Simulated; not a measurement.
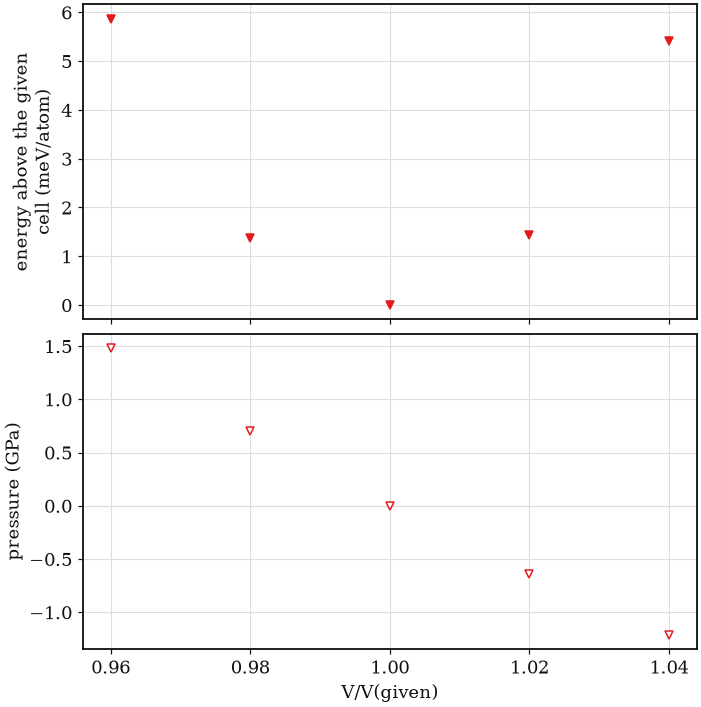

Calculation: plane-wave density functional theory, PAW datasets, Gaussian smearing 0.05 eV: equation of state, the given zero-pressure cell scaled in volume with shape and atoms relaxed (as far as symmetry leaves them free). Level: RPBE, no spin polarisation. The state reached is without moments.

- exact exchange fraction: 0
- fraction rule: fixed
- exchange screening: 0 1/Å
- wave cutoff: 420 eV
- k mesh: 6×6×6

Cell as given: a = 5.150 Å, b = 5.150 Å, c = 5.150 Å, α = 90.00°, β = 90.00°, γ = 90.00°; 4 atoms.

**Figure.** Energy above the given cell and pressure against V/V(given) for La₃Tl, space group Pm-3m (No. 221) (cell built by us, not taken from a database).

V(given) is 34.15 Å³/atom.

The energy above the given cell is 5.87 meV/atom at V/V(given) 0.96 and 5.42 meV/atom at 1.04; the lowest computed point is at V/V(given) 1.00 (0.00 meV/atom), and no other minimum shows. The pressure falls from 1.48 GPa at V/V(given) 0.96 to −1.21 GPa at 1.04, and changes sign near 1.00. The bulk modulus is 33.1 GPa. The bulk modulus pressure slope is 4.04. The gap on the k mesh is 0 eV.

Keep in mind: no spin-orbit coupling, which matters for these elements.

Time and hardware: 5 of the runs behind this (RPBE single point; inputs of 4 atoms) took 1.9 to 2.6 s of wall time each (median 2.4 s), on 4 threads of Intel Xeon Platinum 8259CL (Skylake/Cascade Lake). The hosts were shared, so the times are rough. The program was a development build.
